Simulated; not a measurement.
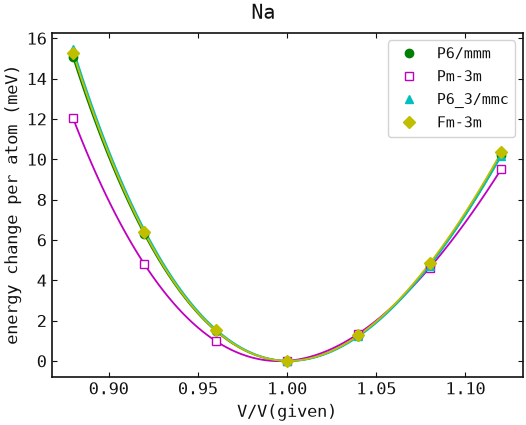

Calculation: plane-wave DFT, scalar-relativistic PAW made under PBE with cores redone for the functional, no dispersion; the given relaxed cell is scaled uniformly, energy at zero smearing counts from the unscaled cell, pressure at the given Fermi-Dirac smearing is positive in compression. Level: RPBE, no spin polarisation.

```json
{"setting": "wave cutoff", "value": "420 eV"}
{"setting": "smearing width", "value": "0.1 eV"}
```

Figure. Energy change per atom against V/V(given), with one curve for each structure, for Na. Each energy curve has its own zero, so the curves don't rank the structures.

Settings that differ: P6/mmm: k mesh 7×7×10; Pm-3m: k mesh 10×10×10; P6_3/mmc: k mesh 11×11×3; Fm-3m: k mesh 11×11×11; V(given) differs: P6/mmm 39.74 Å³/atom, Pm-3m 42.47 Å³/atom, P6_3/mmc 39.51 Å³/atom, Fm-3m 39.51 Å³/atom.

The fitted equilibrium volumes, smallest first, are Fm-3m 39.53, P6_3/mmc 39.56, P6/mmm 39.76, Pm-3m 42.29 Å³/atom. The fitted bulk moduli, smallest first, are Pm-3m 5.57, P6/mmm 6.87, P6_3/mmc 7.00, Fm-3m 7.01 GPa.

Timing: 28 timed runs behind this (RPBE equation of state) needed 0.53 to 5.9 s of wall time each (median 1.2 s), on 2 threads (processor not recorded). The program was a development build.
